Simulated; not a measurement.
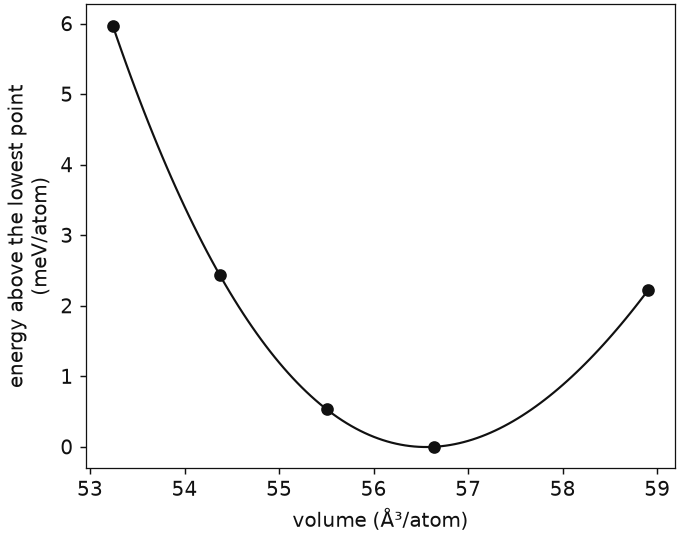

Plotted: energy above the lowest point against volume for Ba, space group Fd-3m (No. 227) (one of a set of cubic test structures, which need not be the stable phase).

Method: equation of state of a cubic crystal from periodic Kohn-Sham density functional theory without spin, third-order Birch-Murnaghan fit to the free energies; pressure corrected for the finite basis (development build). Level: PBE.

- structure type: diamond
- atoms in cell: 2
- space group number: 227
- lattice centring: face-centred primitive
- k mesh: 13×13×13
- occupation method: Fermi–Dirac
- occupation width: 0.06123 eV
- wave cutoff: 700 eV
- datasets: hard PAW
- density tolerance: 1e−09 eV
- bands: 24
- density cutoff ratio: 4
- search for lower states: default

### What equilibrium volume and bulk modulus follow from the curve?

A third-order Birch–Murnaghan fit gives V0 = 56.56 Å³/atom, B0 = 8.25 GPa.

Note: cubic model structure, not the ambient form.
